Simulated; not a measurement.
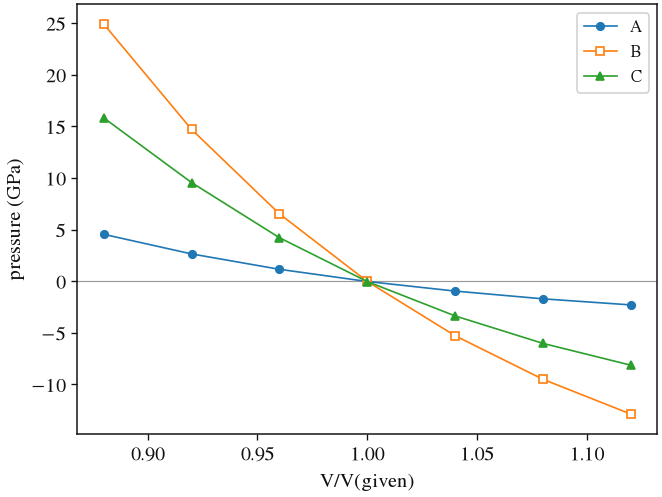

Plotted: pressure against V/V(given), with one curve for each element, for Co, Cr and Fe (all in space group Fd-3m (No. 227)). The labels are replaced by letters.

Computed with an electronic-structure code: plane-wave DFT, scalar-relativistic PAW made under PBE with cores redone for the functional, no dispersion; the given relaxed cell is scaled uniformly, energy at zero smearing counts from the unscaled cell, pressure at the given Fermi-Dirac smearing is positive in compression. Level: revPBE, spin-polarised.

wave cutoff 420 eV; smearing width 0.05 eV.

Which letter stands for which compound?

Answer. A: Cr; B: Fe; C: Co.

Keep in mind: search for a lower magnetic state is off.

Time and hardware: 21 timed runs behind this (revPBE equation of state) needed 2 to 6.2 s of wall time each (median 3.4 s), on 2 threads of AMD EPYC 7R43 (Zen 3) or Intel Xeon 6975P-C (Granite Rapids). Shared hosts; development build.
